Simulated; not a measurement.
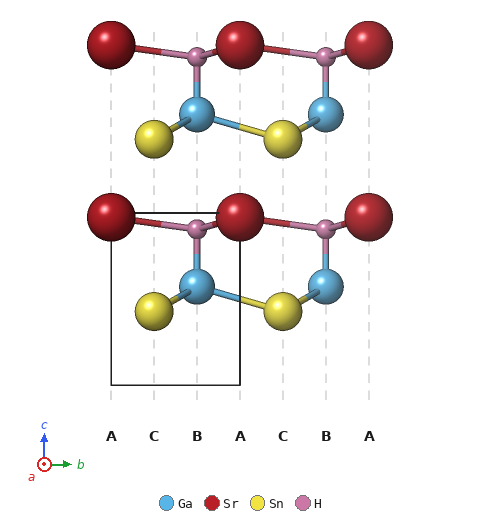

Projection along an edge of the hexagonal mesh, stacking direction c upwards. The dashed lines mark the three columns A (0, 0), B (1/3, 2/3) and C (2/3, 1/3). The sequence starts with the first layer at or above the cell's origin.

System SrGaSnH (space group P3m1, No. 156); source of the atomic positions: the end point of a relaxation with DFT, PAW plane waves, r2scan; the starting structure was generated, so it need not be a known form of this composition.

> Give the sequence of layers in one repeat, with element and column.

Sn(C) – Ga(B) – H(B) – Sr(A) (four layers in 5.15 Å).

The run behind this (4 atoms in its input) took 3.3 min on 2 threads of Arm Neoverse N1, with a peak memory of 0.63 GiB. The host was shared, and the program was a development build.
